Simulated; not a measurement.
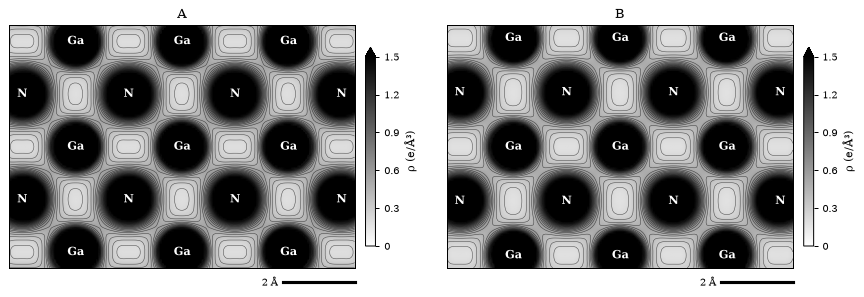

GaN. The valence pseudo-density of two cells that differ in size and shape, on the (101) plane of each (indices in the axes of the calculation cell), at one length scale and on one colour scale; one has 9.2 and the other 9.7 Å³ an atom.

Space group R-3m; started from the rocksalt prototype, which need not be the ambient phase.

All numbers below come from DFT, HSE06, plane waves, PAW.

The density is the valence pseudo-density of a PAW calculation; it isn't the true density close to the nuclei.

The larger cell:

```xyz
2
Lattice="-0.0366 2.1141 2.1141 2.1141 -0.0366 2.1141 2.1141 2.1141 -0.0366" Properties=species:S:1:pos:R:3 pbc="T T T"
Ga    0.0000    0.0000    0.0000
N     2.0958    2.0958    2.0958
```

The smaller cell: a = 2.978 Å, b = 2.978 Å, c = 2.978 Å, α = 59.42°, β = 59.42°, γ = 59.42°.

Q: Which is the denser cell? Describe the effect of the change.

A: Panel A is the smaller cell, by 5 % in volume. From the larger cell to the smaller, the shortest Ga–N contact goes from 2.13 to 2.10 Å, and the density at its midpoint from 0.5 to 0.53 e/Å³; the pressure goes from −9 to 2.9 GPa; the Kohn–Sham gap goes from 1.6 eV to 2.0 eV.

Of two timed runs behind this (HSE06 single point; inputs of 2 atoms), the shorter took 37 s of wall time and the longer 65 s, on one NVIDIA H100 GPU, with 2 threads of AMD EPYC 7R13 (Zen 3). The hosts were shared, so the times are rough. The program was a development build.
